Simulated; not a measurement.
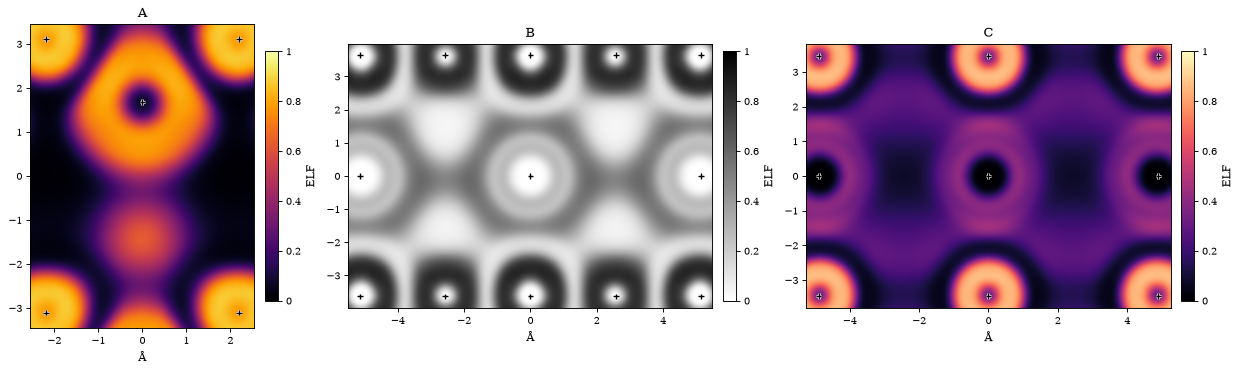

The electron localisation function of 3 systems, each on a plane through atoms (crosses mark nuclei in the plane).

Level of theory: DFT r2SCAN, scalar-relativistic, plane waves, PAW.

System 1: LuSe, the (010) plane of the conventional cell. Space group Imm2; started from the zincblende prototype, which need not be the ambient phase; changed on purpose from its base cell (atom 1 (Lu) moved 0.12 A along z); not relaxed (largest force 0.9 eV/Å); computed without spin polarisation.

```
Lu Se
1.0
     3.10521    3.10521    0.00000
     3.10521   -3.10521    0.00000
     0.00000    0.00000   -6.21042
Lu Se
2 2
Cartesian
  0.0000 0.0000 -6.0904
  3.1052 0.0000 -2.9852
  1.5526 1.5526 -4.6578
  1.5526 -1.5526 -1.5526
```

System 2: La₃InN, the (011) plane of the conventional cell. Space group Pmm2; started from the antiperovskite prototype; changed on purpose from its base cell (atom 3 (La) moved 0.2 A along x); not relaxed (largest force 0.7 eV/Å); computed without spin polarisation.

```
La In N
1.0
     0.00000    5.14020    0.00000
     0.00000    0.00000    5.14020
     5.14020    0.00000    0.00000
La In N
3 1 1
Direct
  0.50000 0.50000 0.00000
  0.00000 0.50000 0.50000
  0.50000 0.00000 0.53891
  0.00000 0.00000 0.00000
  0.50000 0.50000 0.50000
```

System 3: YPb₃, the (110) plane of the conventional cell. Space group Pm-3m; started from the AuCu3 prototype; computed without spin polarisation.

```
Y Pb
1.0
     4.89863    0.00000    0.00000
     0.00000    4.89863    0.00000
     0.00000    0.00000    4.89863
Y Pb
1 3
Direct
  0.00000 0.00000 0.00000
  0.00000 0.50000 0.50000
  0.50000 0.50000 0.00000
  0.50000 0.00000 0.50000
```

> Which map belongs to which system?

Panel A is system 1, LuSe: the plane holds Lu and Se. Lu–Se (2.62 Å): the ELF is about 0.35 at the midpoint. Panel B is system 2, La₃InN: the plane holds La, In and N. La–N (2.57 Å): the ELF is about 0.20 at the midpoint; no localised pair shows between them. Panel C is system 3, YPb₃: the plane holds Y and Pb. Y–Pb (3.46 Å): the ELF is about 0.30 at the midpoint and 0.10 at its lowest between the atoms; no localised pair shows between them.

Cost: 3 timed runs behind this (r2SCAN single point; inputs of 2 to 5 atoms) took 11 to 49 s of wall time each, on 2 to 4 threads of Arm Neoverse V1 or Arm Neoverse V2. Launch command of the longest: `dft run input.yaml --threads 2 --pin off --max-ram 2662MiB --backend cpu --events-out ev --progress --plain --runs-dir out`. The hosts were shared, and the program was a development build.
